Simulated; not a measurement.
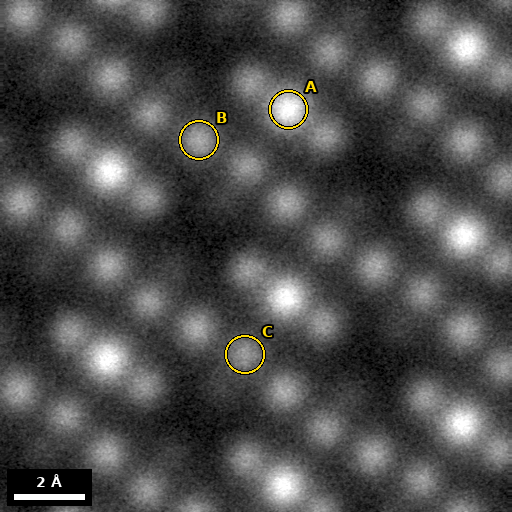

Integrated-DPC-like image of LiTi$_{2}$O$_{4}$ (C2/c, No. 15) along [001]. Simulated as the projected potential of neutral atoms (B = 0.8 Å²) blurred by a 0.58 Å probe, the thin-sample limit of integrated differential phase contrast. The display is stretched by a gamma of 0.65; percentages refer to the linear signal. Shot noise and a slight drift were added. Model: the geometry relaxed with DFT, PAW plane waves, pbe+U; the starting structure was generated, so it need not be a known form of this composition.

```cif
data_structure
_symmetry_space_group_name_H-M 'C2/c'
_symmetry_Int_Tables_number 15
_cell_length_a 8.5926
_cell_length_b 8.7258
_cell_length_c 6.0288
_cell_angle_alpha 90.000
_cell_angle_beta 133.803
_cell_angle_gamma 90.000
_cell_volume 326.24
loop_
_atom_site_label
_atom_site_type_symbol
_atom_site_symmetry_multiplicity
_atom_site_Wyckoff_symbol
_atom_site_fract_x
_atom_site_fract_y
_atom_site_fract_z
_atom_site_occupancy
Li1 Li 4 e 0.50000 0.13634 0.25000 1
Ti1 Ti 4 d 0.75000 0.75000 0.50000 1
Ti2 Ti 4 a 0.00000 0.00000 0.50000 1
O1 O 8 f 0.21412 0.99370 0.96229 1
O2 O 8 f 0.50703 0.27253 0.98535 1
```

Which atoms make up the marked columns?

A: Ti (2 Ti per 6.03 Å along the beam; the brightest kind). B: Ti (1 Ti per 6.03 Å along the beam; about 50 % of the brightest peak). C: O (2 O per 6.03 Å along the beam; about 40 % of the brightest peak). Brightness is counted from the darkest point of the image.

Time and hardware: the run behind this (14 atoms in its input) needed 46 min on 2 threads of Intel Xeon Platinum 8488C (Sapphire Rapids), with a peak memory of 1.5 GiB. Command: `dft run input.yaml --threads 2 --pin off --max-ram 4096MiB --backend cpu --events-out ev --progress --plain --runs-dir out`. The host was shared with other jobs. The program was a development build.
